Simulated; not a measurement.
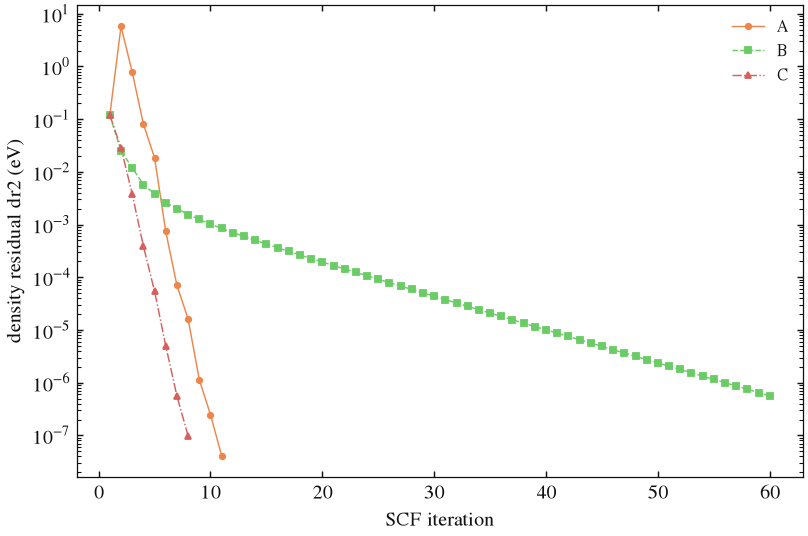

Convergence of one system under several settings.
System: Li3In2 (slab, 10 atoms in the cell).
Method: DFT, r2SCAN, PAW, plane waves, scalar-relativistic; cutoff 500 eV, 5×5×1 k-mesh, Gaussian smearing of 0.1 eV.
All start from atomic densities corrected by a trained network.

Question: Match the curves to the settings.
1. Anderson, beta 1.0, history 8, no preconditioner
2. default SCF settings
3. linear mixing, beta 1.0, Kerker

Answer: A is 1 (Anderson, beta 1.0, history 8, no preconditioner): it converged in 11 iterations.
B is 3 (linear mixing, beta 1.0, Kerker): it stopped unconverged after 60 (slow but unfinished convergence).
C is 2 (default SCF settings): it converged in 8 iterations.

Timing: 3 timed runs behind this (inputs of 10 atoms; 1 unconverged or failed) lasted 60 s to 3.5 min of wall time each, on 2 threads of Arm Neoverse V2. The hosts were shared with other jobs. The program was a development build.
